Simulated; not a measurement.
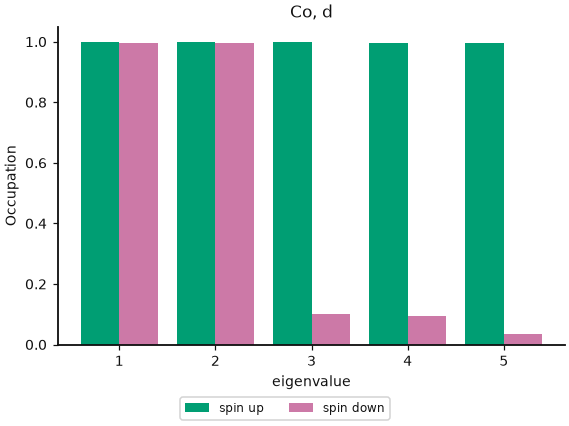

Eigenvalues of the local occupation matrix of the d shell (Löwdin-orthogonalised atomic projectors).

Structure: CoF₂, space group P4_2/mnm, 12 atoms in the cell, a structure borrowed from another compound; a = 4.42 Å, b = 8.83 Å, c = 2.92 Å, α = 90.00°, β = 90.00°, γ = 90.00°.

DFT with r2SCAN, PAW plane waves, Ueff = 3.69 eV on Co d, spin-polarised, 4×2×6 k mesh, 500 eV cutoff, Fermi-Dirac smearing of 0.1 eV.

How many states of the shell are filled, counting eigenvalues over 0.6?

Counting eigenvalues over 0.6 as filled, Co has 7 filled d states (d⁷), 5 up and 2 down, high spin; the eigenvalues sum to 7.2. The small eigenvalues come from mixing with neighbours' orbitals.

This magnetic state lies 4 meV an atom above the lowest one found. The structure was built from a prototype or by substitution, so it need not be a known phase. The cell is at 42 GPa in this functional.

The run behind this (12 atoms in its input) needed 1.7 min (wall time) on 2 threads (processor not recorded). The program was a development build.
